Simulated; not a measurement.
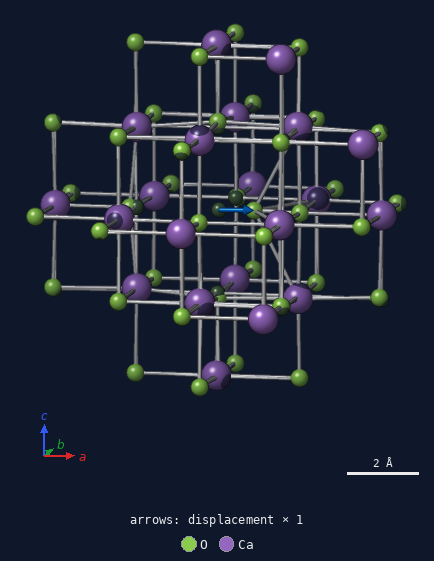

This is a relaxation of a defect cell of composition O$_{33}$Ca$_{31}$ (cell charge +2). The starting structure is drawn faded, the final one solid; blue arrows show the displacements, at their true length.

Style: ball-and-stick. Shown: the atoms within 5.8 Å of the atom that moves most (axes of the cell of the calculation (origin shifted)), slightly off an axis.

Level of theory: DFT, PBEsol, PAW, plane waves. (plane-wave cutoff 420 eV; k-point mesh 1 × 1 × 1; mesh shifted by (0.25, 0.25, 0.25); collinear spin; atoms relaxed in a fixed cell; force threshold 0.03 eV/Å; at most 80 steps)

**Which element moves most?**

Oxygen: up to 1.03 Å, against 0.11 Å for calcium.

**What did the optimiser do to the structure, and how much energy did it gain?**

After 10 geometry steps the energy has fallen by 2.791 eV per cell of the calculation. Largest force component: 0.74 eV/Å at the start, 0.018 eV/Å at the end. The atom that moves furthest is an O atom (1.03 Å along +a). By element the largest moves are O 1.03 Å, Ca 0.11 Å. The cell stays as it was. Some distances before and after: O–O 2.376 → 1.346 Å, Ca–O 3.354 → 2.772 Å, Ca–O 3.379 → 2.801 Å, Ca–O 3.347 → 2.786 Å. New near contacts form, among them: Ca–O (3.35 → 2.77 Å), Ca–O (3.35 → 2.79 Å), Ca–O (3.38 → 2.80 Å), O–O (2.38 → 1.35 Å). Bond angles that change, for instance: O–Ca–O 89.9° → 100.5°, O–Ca–O 89.9° → 100.2°, Ca–O–Ca 179.9° → 169.8°. The program noted that the starting moments weren't kept.

Limits of the set-up: the cell is charged, on a uniform background, and energies carry no finite-size correction.

Run time: the PBEsol relaxation behind this (64 atoms in its input) needed 9.8 s (wall time) on one NVIDIA GB200 GPU, with 8 threads of Arm Neoverse V2. Launch command: `dft run in.yaml --threads 8 --pin off --max-ram 118750MiB --runs-dir r --events-out ev --progress --plain --backend cuda --devices 0, --max-vram 170GiB`. The host was shared, so the time is rough. The program was a development build.
